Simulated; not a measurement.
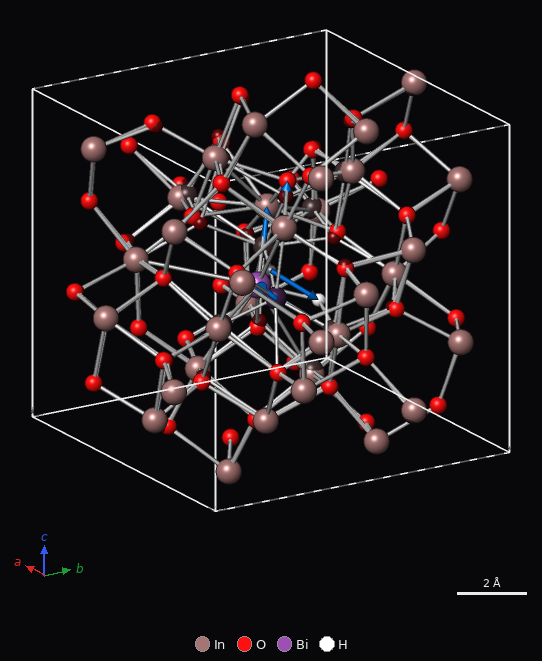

This is a relaxation of a defect cell of composition In₃₂O₄₇BiH (cell charge −1). The starting structure is drawn faded, the final one solid; blue arrows show the displacements, at their true length.

The picture is a ball-and-stick view of the cell of the calculation (origin shifted), seen from a free direction.

Method: DFT, PBEsol, PAW, plane waves. (plane-wave cutoff 420 eV; k-point mesh 1 × 1 × 1; mesh shifted by (0.25, 0.25, 0.25); collinear spin; atoms relaxed in a fixed cell; force threshold 0.03 eV/Å; at most 80 steps)

Question: What happened in the run?

Answer: The energy falls by 24.679 eV per cell of the calculation in 34 geometry steps. The largest force component goes from 29 to 0.011 eV/Å. The atom that moves furthest is the H atom (1.65 Å roughly along [−1 1 −1]). Largest moves by element: H 1.65 Å, Bi 1.55 Å, In 1.20 Å, O 0.47 Å. The cell stays as it was. Among the contacts that change: H–In 1.577 → 3.422 Å, In–O 2.233 → 3.606 Å, Bi–In 1.949 → 3.177 Å, Bi–O 2.349 → 3.552 Å. New near contacts form, among them: Bi–O (3.38 → 2.32 Å). Near contacts open, among them: H–In (1.58 → 3.42 Å). Bond angles that change, for instance: In–Bi–In 122.2° → 73.0°, O–In–O 130.3° → 177.7°, In–Bi–In 109.3° → 71.5°. Cost: 35 s on 1 × NVIDIA GB200 with 8 threads of Arm Neoverse-V2, peak memory 2.1 GiB.

Limits of the set-up: the cell is charged, on a uniform background, and energies carry no finite-size correction.
